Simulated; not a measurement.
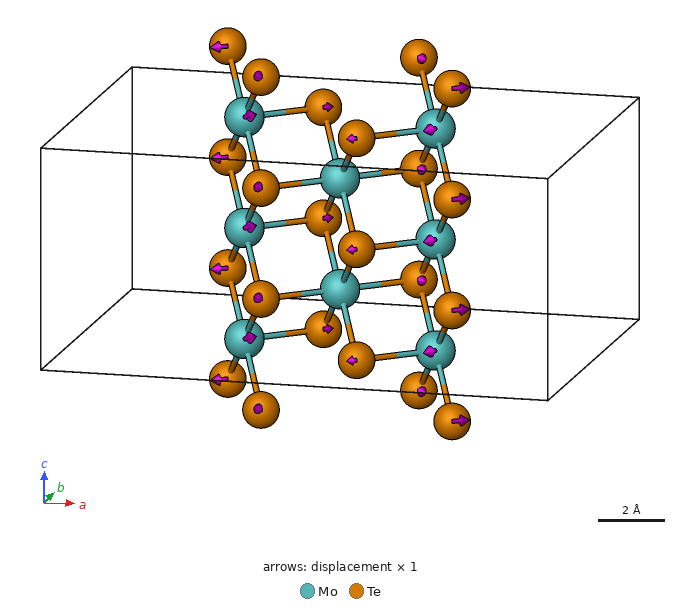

A relaxation of a wire of composition Te2Mo. The starting structure is drawn; purple arrows show the displacements (the part carried along by the change of the cell is left out), at their true length.

Style: ball-and-stick. Shown: the 2 repeat of the cell, with the vacuum cut short, slightly off an axis.

Case: zigzag ribbon, 3 formula units a period.

All numbers below come from DFT PBE, scalar-relativistic, plane waves, PAW.

Input file:
```yaml
crystal:
  lattice:
    - [17.1, 0.0, 0.0]
    - [0.0, 13.0, 0.0]
    - [0.0, 0.0, 3.5036883227]
  atoms:
    - { symbol: Mo, position: [0.3225565442, 0.5, 1.0] }
    - { symbol: Mo, position: [0.5, 0.5, 0.5] }
    - { symbol: Mo, position: [0.6774434558, 0.5, 0.0] }
    - { symbol: Te, position: [0.2634087256, 0.6432824356, 0.5] }
    - { symbol: Te, position: [0.4408521814, 0.6432824356, 0.0] }
    - { symbol: Te, position: [0.6182956372, 0.6432824356, 0.5] }
    - { symbol: Te, position: [0.3817043628, 0.3567175644, 0.5] }
    - { symbol: Te, position: [0.5591478186, 0.3567175644, 0.0] }
    - { symbol: Te, position: [0.7365912744, 0.3567175644, 0.5] }
basis:
  ecutwfc: 420
kpoints:
  mp_grid: { grid: [1, 1, 25] }
hamiltonian:
  xc: pbe
scf:
  occupations: { method: gaussian, width: 0.05 }
output:
  forces: true
  stress: true
  eigenvalues: true
  populations: true
  write_density: true
  write_potential: true
  elf: true
  volumetric_format: npy
relax:
  adjacent_minimum: "off"
  f_tol: 0.02
  max_steps: 45
  cell: { fix: [a, b, alpha, beta, gamma], stress_tol: 0.03 }
```

Command:
```bash
dft run input.yaml --threads 4 --pin off --max-ram 11264MiB --backend cpu --events-out ev --progress --plain --runs-dir out
```

What happened in the run?

The largest moves, 0.61 Å, are those of Te4 and Te9. By element the largest moves are Te 0.61 Å, Mo 0.54 Å. Along the periodic axis the drawn cell goes c 7.007 → 6.836 Å (−2.4 %). Among the contacts that change: Te4–Te5 3.504 → 4.220 Å, Mo1–Te5 2.750 → 2.584 Å, Mo2–Te6 2.750 → 2.810 Å, Mo1–Te4 2.750 → 2.693 Å. Bond angles that change, for instance: Te4–Mo1–Te7 180.0° → 143.3°, Te4–Mo1–Te5 79.1° → 106.2°, Te4–Mo1–Te7 100.9° → 89.7°. Over 8 accepted moves (10 points after the start) the energy falls by 1.769 eV per cell of the calculation. The largest force component goes from 1.7 to 0.001 eV/Å. The line search rejected the trial step at point 8 of the run, counted from 0. The SCF was repeated once at an unchanged geometry on a basis and grid sized afresh for the cell, which shifted the energy by 1.1 meV per cell of the calculation at most.

Limits of the set-up: the k-point mesh may be coarse for a cell with partly filled bands.

Run time: the PBE cell relaxation behind this (9 atoms in its input) took 2.7 min of wall time on 4 threads of Intel Xeon Platinum 8488C (Sapphire Rapids), with a peak memory of 2.1 GiB. The host was shared, and the program was a development build.
